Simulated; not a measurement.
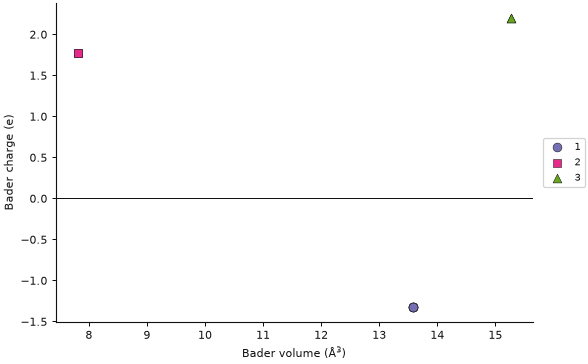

Bader charges of the atoms (positive: electrons lost), against the volumes of their basins.

Structure: YCrO₃, space group Pm-3m, 10 atoms in the cell, a structure borrowed from another compound.

Computed with an electronic-structure code: DFT with PBEsol, PAW plane waves, Ueff = 1.91 eV on Cr d, spin-polarised, 5×5×5 k mesh, 420 eV cutoff, Fermi-Dirac smearing of 0.1 eV.

Question: Which number is which element?

Answer: 1 is O; 2 is Cr; 3 is Y. The Bader charges are Y +2.20 e, Cr +1.77 e and O −1.32 e.

The structure was built from a prototype or by substitution, so it need not be a known phase. The cell is at −25 GPa in this functional.

Timing: the run behind this (10 atoms in its input) took 34 s (wall time) on 2 threads (processor not recorded). The program was a development build.
